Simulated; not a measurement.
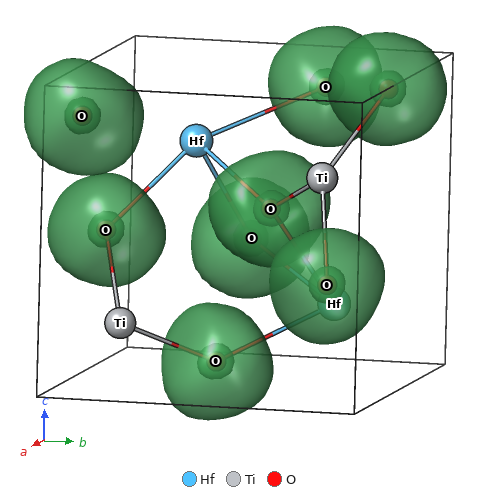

HfTiO₄. Isosurface of the electron localisation function at 0.6 (green), seen slightly off an axis. Core shells and regions of very low density are left out. Sticks mark near contacts.

Space group Pc; a cell that goes back to a database of computed crystals (as listed there, or changed since), not necessarily the ambient phase; started from the polar orthorhombic host prototype, which need not be the ambient phase; computed without spin polarisation.

Theory: DFT, r2SCAN, plane waves, PAW.

In a PAW calculation such maps are meaningful between the atoms, not at the nuclei.

Question: Describe the localisation domains.

Answer: At this value the surface marks out eight regions wrapped around O (the valence shell of each), counted in one cell of 12 atoms. Regions shared between cells count once. Along the contacts the grid gives the following. Ti–O (1.83 Å): the ELF peaks at about 0.80 in the valence shell of O, 0.6 Å from its nucleus, and is about 0.25 at the midpoint; no localised pair shows between them. Hf–O (2.05 Å): the ELF peaks at about 0.85 in the valence shell of O, 0.6 Å from its nucleus, and drops to about 0.20 between the two atoms; no localised pair shows between them.

Question: Does the calculation give a band gap?

Answer: It is gapped, with a Kohn–Sham gap of 3.6 eV at the computed k-points (the band edges may lie off the mesh, which would make the gap smaller).

The r2SCAN single point behind this (12 atoms in its input) took 93 s of wall time on one NVIDIA H100 GPU, with 2 threads of AMD EPYC 7R13 (Zen 3). The machine was shared with other jobs. The program was a development build.
